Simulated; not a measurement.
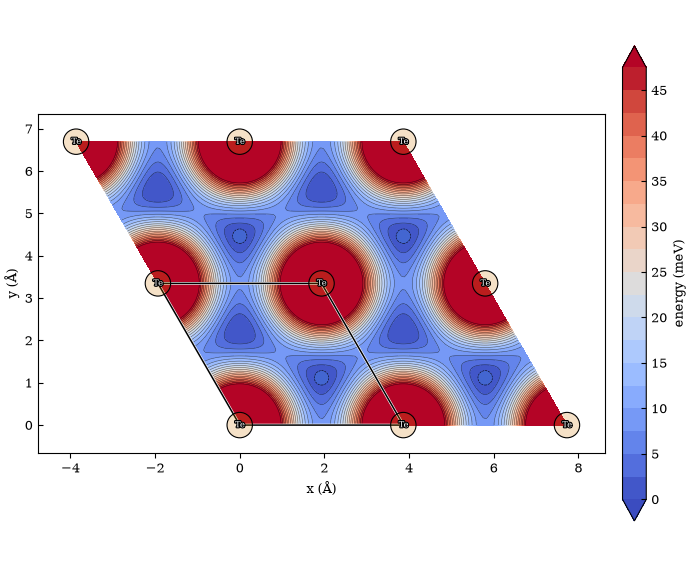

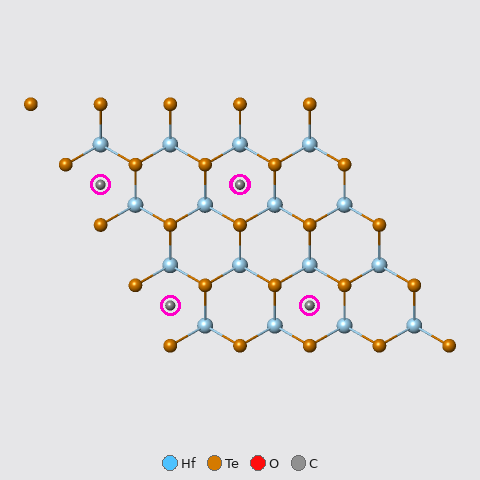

Energy landscape of CO on a two-dimensional sheet of HfTe₂ of the 1H type (12 atoms of substrate and one adsorbate in a 2 × 2 cell). CO (O end down) is moved over the surface cell at a fixed height above a rigid substrate; the origin of the map has the adsorbate above Te5; the height is held at 3.20 Å. Places are given modulo a cell vector. The map is drawn in real space over the plane of the surface. The scan uses a 6 × 6 grid; 10 points were computed and 26 follow by symmetry. Places are given in fractions of the 1 × 1 surface cell. Energies: meV, counted from the lowest grid point. At a fixed height the lowest place need not be the adsorption site. Theory: DFT PBE+D3(BJ), scalar-relativistic, plane waves, PAW. Settings: cutoff 420 eV, k-mesh 6×6×1, gaussian smearing 0.05 eV, no spin polarisation.

In the figure: filled contours, labelled circles for the atoms of the top layer and small ones for the second layer, the outline of one cell of the 2 × 2 shown, one colour for all values above the top of the scale. Between grid points the surface is interpolated. The second picture is the structure at the lowest point; rings mark the moved atoms.

### Describe this landscape.

The lowest grid point is at a threefold hollow, (2/6, 4/6) of the cell vectors. The highest grid point, the top site over a surface Te atom, (0/6, 0/6) of the cell vectors, lies 95 meV above the lowest. On the interpolated surface the easiest way out of the lowest well to a well of about the same depth near a threefold hollow over a second-layer Hf atom, (4/6, 2/6) of the cell vectors passes a barrier of about 7.8 meV.

Each point was launched as `dft run input.yaml --threads 2 --pin off --max-ram 6144MiB --backend cpu --events-out ev --progress --plain --runs-dir out`. Time for the 10 points that were run: 40 min on 2 threads of Arm Neoverse V1, on a shared host.

PAW datasets: the set soft_1.
